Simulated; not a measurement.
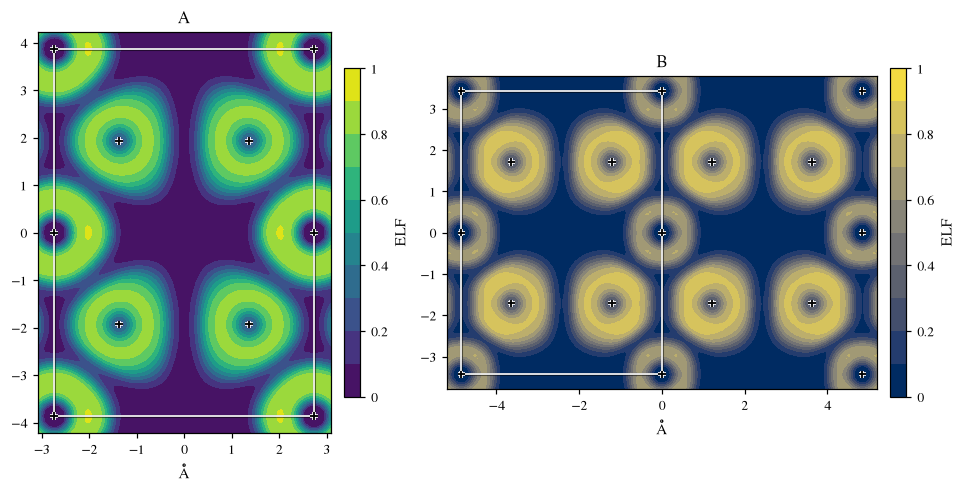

The electron localisation function of 2 systems, each on a plane through atoms (crosses mark nuclei in the plane).

Theory: DFT PBE+U, scalar-relativistic, plane waves, PAW.

System 1: TiO$_{2}$, the (101) plane of the conventional cell. Space group Fm-3m; a generated structure, not necessarily the stable one; built by placing these elements on a known structure type; computed without spin polarisation; Hubbard U of 3 eV on Ti d only.

```
Ti O
1.0
     4.85014    0.00000    0.00000
     0.00000    4.85014    0.00000
     0.00000    0.00000    4.85014
Ti O
4 8
Direct
  0.00000 0.00000 0.00000
  0.50000 0.50000 0.00000
  0.50000 0.00000 0.50000
  0.00000 0.50000 0.50000
  0.25000 0.25000 0.25000
  0.75000 0.75000 0.25000
  0.75000 0.25000 0.75000
  0.25000 0.75000 0.75000
  0.75000 0.25000 0.25000
  0.25000 0.75000 0.25000
  0.25000 0.25000 0.75000
  0.75000 0.75000 0.75000
```

System 2: CeO$_{2}$, the (011) plane of the conventional cell. Space group Fm-3m; a generated structure, not necessarily the stable one; built by placing these elements on a known structure type; computed without spin polarisation; Hubbard U of 4 eV on Ce f only.

**Which map belongs to which system?**

Panel A is system 2, CeO$_{2}$: the plane holds Ce and O. Ce–O (2.37 Å): the ELF peaks at about 0.80 in the valence shell of O, 0.6 Å from its nucleus, and drops to about 0.20 between the two atoms; no localised pair shows between them. Panel B is system 1, TiO$_{2}$: the plane holds Ti and O. Ti–O (2.10 Å): the ELF peaks at about 0.85 in the valence shell of O, 0.7 Å from its nucleus, and is about 0.20 at the midpoint: no shared electron pair shows on this line.

Cost: of two timed runs behind this (PBE+U cell relaxation; inputs of 3 atoms), the shorter took 1.1 s of wall time and the longer 3.9 s, on 8 threads of Arm Neoverse V1. Launch command: `dft run input.yaml --threads 8 --pin off --max-ram 14336MiB --backend cpu --events-out ev --progress --plain --runs-dir out`. The hosts were shared with other jobs. The program was a development build.
